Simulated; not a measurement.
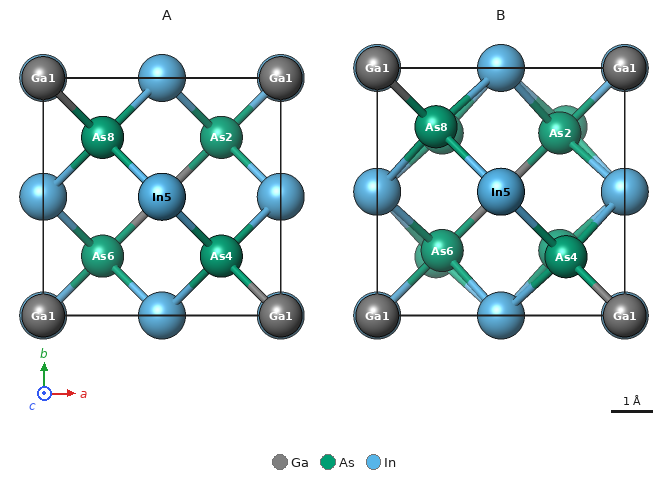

Two geometries of a crystal of In$_{3}$GaAs$_{4}$ (a generated structure, set up in I-42m), drawn at one scale. One is the start of a relaxation, the other its converged end. The picture is a ball-and-stick view of the conventional cell (2 times the calculation's cell), seen along the c axis. Lengths and directions refer to the drawn axes.

Level of theory: DFT, PBE, plane waves, PAW. (plane-wave cutoff 420 eV; k-point mesh 6 × 6 × 6; occupations fermi dirac; smearing width 0.02 eV; no spin polarisation; cell and atoms relaxed; force threshold 0.005 eV/Å)

Which geometry has the lower energy?

Answer. Structure B is the relaxed one. The largest moves relative to the cell, 0.12 Å, are those of As atoms. In and Ga stay in place. The volume changes by +13.1 %, with a = b 5.830 → 6.077 Å (+4.2 %), c 11.661 → 12.140 Å (+4.1 %). Near-neighbour distances that change, for instance: As–In 2.525 → 2.686 Å, As–Ga 2.525 → 2.508 Å. Bond angles that change, for instance: As–In–As 109.5° → 114.3°, In–As–In 109.5° → 106.7°, Ga–As–In 109.5° → 112.1°. The space group stays I-42m (No. 121). After 4 accepted moves (5 points after the start) the energy has fallen by 119 meV per atom. The largest force component goes from 0.77 to 0.00035 eV/Å. Pressure: 9.19 GPa at the start and 0.00 GPa at the end. The SCF was repeated once at an unchanged geometry on a basis and grid sized afresh for the cell, which shifted the energy by 0.7 meV per atom at most.

Timing: the PBE relaxation behind this (8 atoms in its input) took 64 s of wall time on 4 threads of Arm Neoverse V2, with a peak memory of 0.87 GiB. The command was `dft run input.yaml --threads 4 --pin off --max-ram 6451MiB --backend cpu --events-out ev --progress --plain --runs-dir out`. The host was shared, and the program was a development build.
